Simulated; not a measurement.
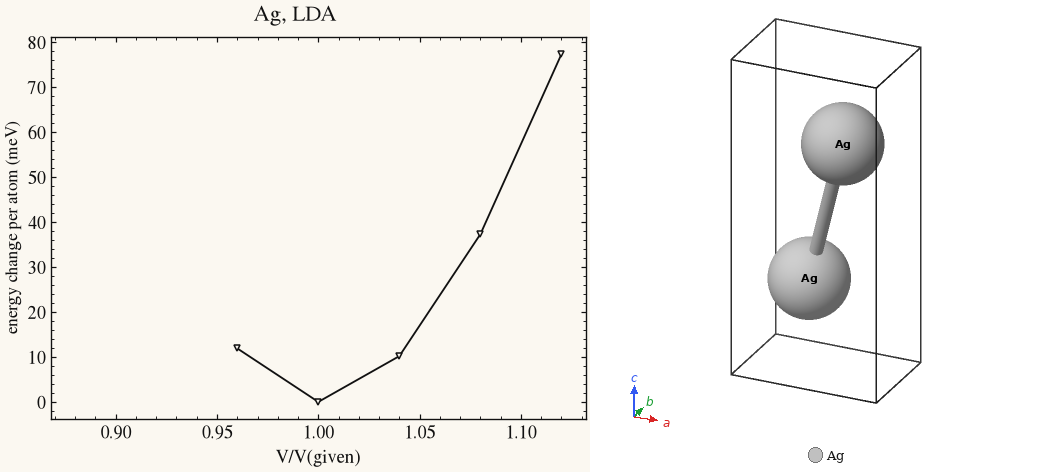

The figure shows the energy change per atom against V/V(given) for Ag, space group P6_3/mmc (No. 194). The conventional cell is drawn beside the plot.

Cell as given: a = 2.837 Å, b = 2.837 Å, c = 4.608 Å, α = 90.00°, β = 90.00°, γ = 120.00°; 2 atoms.

Method: plane-wave DFT, scalar-relativistic PAW made under PBE with cores redone for the functional, no dispersion; the given relaxed cell is scaled uniformly, energy at zero smearing counts from the unscaled cell, pressure at the given Fermi-Dirac smearing is positive in compression. Level: LDA, no spin polarisation.

- wave cutoff: 420 eV
- smearing width: 0.1 eV
- k mesh: 14×14×8

V(given) is 16.06 Å³/atom.

The points at V/V(given) 0.88 and 0.92 are left out of the plot. What values does the calculation give there?

| V/V(given) | energy change per atom (meV) |
| --- | --- |
| 0.88 | 130 |
| 0.92 | 52 |

Time and hardware: 7 timed runs behind this (inputs of 2 atoms) took 0.81 to 1.3 s of wall time each (median 0.89 s), on 2 threads (processor not recorded). The program was a development build.
